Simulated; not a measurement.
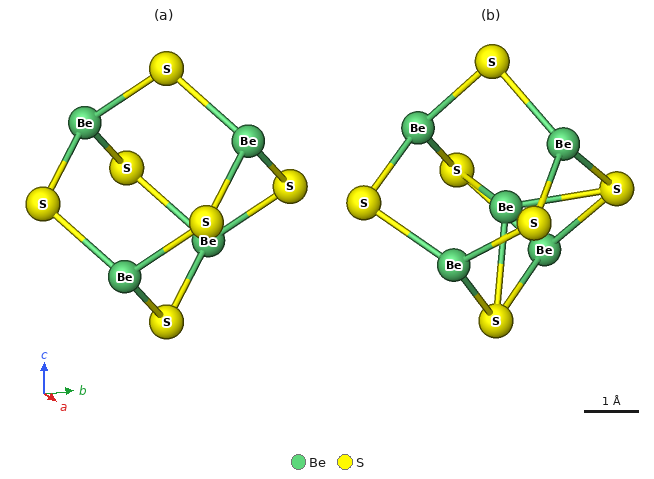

Left: perfect BeS. Right: the same region with one point defect, after relaxing the atoms in a supercell of 64 sites. A ball-and-stick model of the atoms within 3.3 Å of one point, seen slightly off an axis.

Method: DFT, PBEsol, PAW, plane waves. Settings: plane-wave cutoff 420 eV; k-point mesh 1 × 1 × 1; mesh shifted by (0.25, 0.25, 0.25); no spin polarisation. Fermi-Dirac smearing of 0.01 eV. The axes drawn are those of the host's conventional cell.

Question: Which defect is it?

Answer: An extra beryllium atom is put between the host's atoms (an interstitial).

The charge state of the cell is 0.

Question: How does the lattice respond?

Answer: The Be atom starts with 4 Be at 2.09 to 2.10 Å, 6 S at 2.42 Å around its place and ends with 4 Be at 1.95 to 2.21 Å, 3 S at 2.12 to 2.13 Å. Of the host's atoms, a beryllium atom moves furthest from its site, by 0.42 Å. The Be atom itself moves about 0.56 Å from where it was put, the exact value depending on how a shift of the host is counted.

The PBEsol relaxation behind this (65 atoms in its input) took 33 s on 8 threads of Intel Xeon Platinum 8488C. Launch command: `dft run in.yaml --threads 8 --pin off --max-ram 13300MiB --runs-dir r --events-out ev --progress --plain`. The machine was shared with other jobs. The program was a development build.
